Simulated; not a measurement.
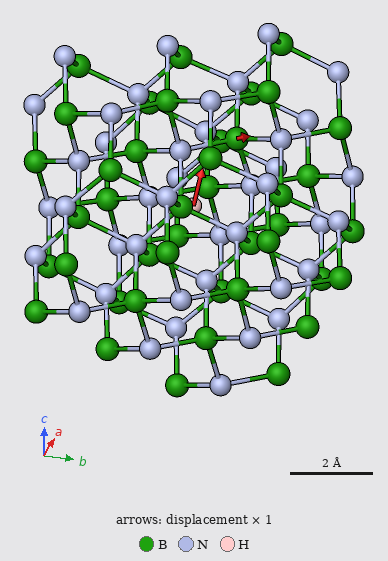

A relaxation of a defect cell of composition B48N48H (cell charge +1). The starting structure is drawn; red arrows show the displacements, at their true length.

Style: ball-and-stick. Shown: the atoms within 5.0 Å of the atom that moves most (axes of the cell of the calculation (origin shifted)), from a free direction.

All numbers below come from DFT, PBEsol, PAW, plane waves. (plane-wave cutoff 420 eV; k-point mesh 1 × 1 × 1; mesh shifted by (0.25, 0.25, 0.25); no spin polarisation; atoms relaxed in a fixed cell; force threshold 0.03 eV/Å; at most 80 steps)

### What happened in the run?

The atom that moves furthest is the H atom (1.02 Å along [1 0 1]). By element the largest moves are H 1.02 Å, B 0.37 Å, N 0.20 Å. The cell stays as it was. Some distances before and after: H–N 1.633 → 1.033 Å, B–N 1.538 → 2.107 Å, B–H 1.972 → 1.410 Å, B–N 1.578 → 1.468 Å. New near contacts form, among them: B–H (1.97 → 1.41 Å), H–N (1.63 → 1.03 Å). Near contacts open, among them: B–N (1.54 → 2.11 Å). Among the angles between lasting bonds that change: B–N–B 110.9° → 97.5°, B–N–B 107.5° → 119.3°, B–N–B 108.6° → 97.2°. The energy falls by 3.370 eV per cell of the calculation in 12 geometry steps. Largest force component: 2.2 eV/Å at the start, 0.013 eV/Å at the end.

Limits of the set-up: the periodic images lie only 7.6 Å apart, so the values are limited by the cell's size; the cell is charged, on a uniform background, and energies carry no finite-size correction.

A run of the PBEsol relaxation behind this (97 atoms in its input) took 10 s on one NVIDIA GB200 GPU, with 8 threads of Arm Neoverse V2. Command: `dft run in.yaml --threads 8 --pin off --max-ram 118750MiB --runs-dir r --events-out ev --progress --plain --backend cuda --devices 0, --max-vram 170GiB`. The host was shared with other jobs. The program was a development build.
